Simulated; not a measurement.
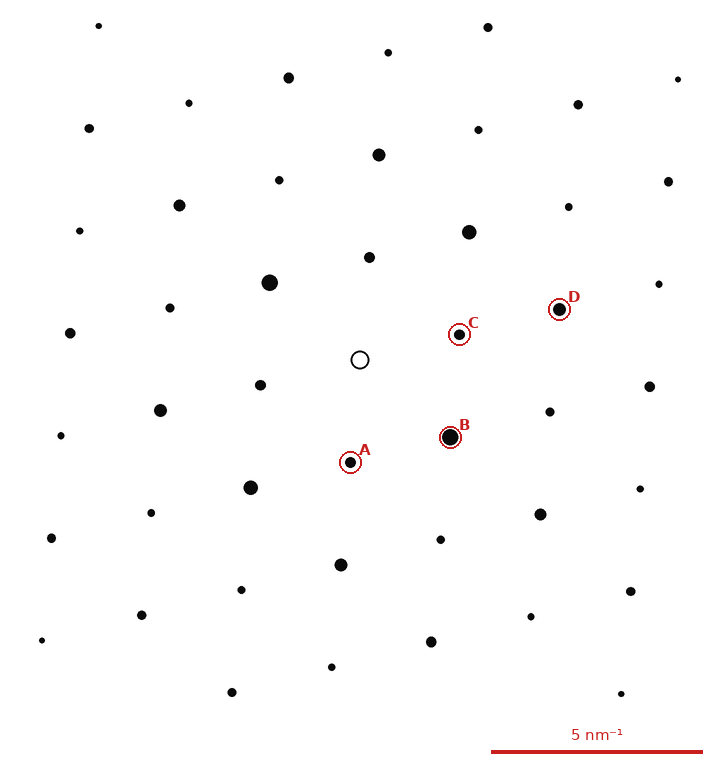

The pattern is a kinematic simulation for 300 kV electrons (no multiple scattering; isotropic B = 0.8 Å²). The zone axis points towards the electron source and the pattern is seen from the source side.

Crystal: CsCl, space group Fm-3m (No. 225), a = 7.08 Å. Structure: the end point of a relaxation with DFT PBE, scalar-relativistic, plane waves, PAW; the starting structure was generated, so it need not be a known form of this composition.

Spot A is indexed -1 1 1 and spot B 0 0 2.

What are the indices of the remaining marked spots?

C = −A + B = 1 -1 1 (d = 4.085 Å). D = −2A + 2B = 2 -2 2 (d = 2.043 Å).

Give [uvw].

The cross product of A and B is parallel to [110]; every spot obeys hu + kv + lw = 0.

What are the spacings of A and B and the angle between them?

d(A) = 4.085 Å, d(B) = 3.538 Å, and the angle is 54.7°.

Time and hardware: the PBE cell relaxation behind this (6 atoms in its input) took 22 s of wall time on one thread of Arm Neoverse V2, with a peak memory of 0.48 GiB. The host was shared with other jobs. The program was a development build.
